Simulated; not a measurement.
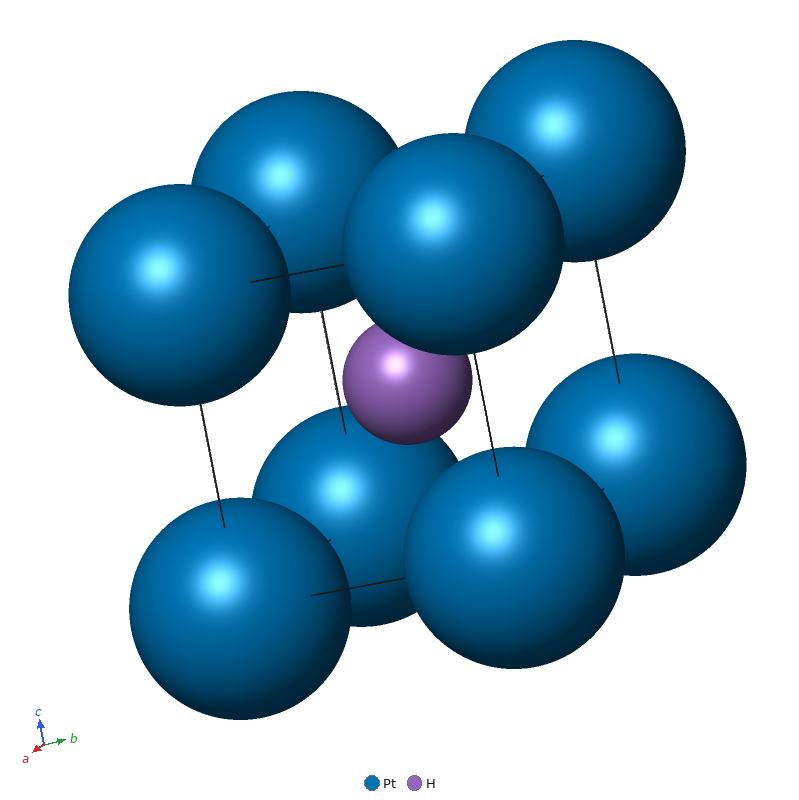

Spheres-only drawing of the structure, looking slightly off an axis. Lines trace the edges of the simulation cell.

```xyz
2
Lattice="0.0000 2.0594 2.0594 2.0594 0.0000 2.0594 2.0594 2.0594 0.0000" Properties=species:S:1:pos:R:3 pbc="T T T"
Pt    0.0000    0.0000    0.0000
H     2.0594    2.0594    2.0594
```

The calculation used an electronic-structure code, DFT, PAW plane waves, PBE, with a basis cut at 420 eV, a 14×14×14 mesh of k-points, Fermi-Dirac smearing of 0.1 eV, no spin polarisation. The pressure of the cell is 14 GPa.

> How charged are the atoms, by the Bader scheme?

H +0.03 e; Pt -0.03 e. Little charge moves, as in a metallic or covalent solid.

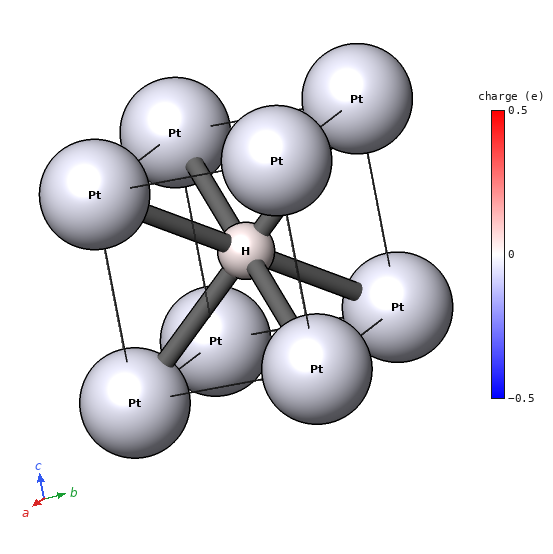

The atoms coloured by those charges.

Shown is a generated cell, made by putting these elements into a known structure type (the compound may or may not exist in this form), as it stood before any relaxation. It was run through an electronic-structure code as a DFT input.

At this level of theory the cell isn't at rest (compressed, at 14 GPa), so its distances can differ from those at equilibrium, the more so the softer the solid.

Timing: the run behind this (2 atoms in its input) took 15 s of wall time on one thread (processor not recorded). The program was a development build.
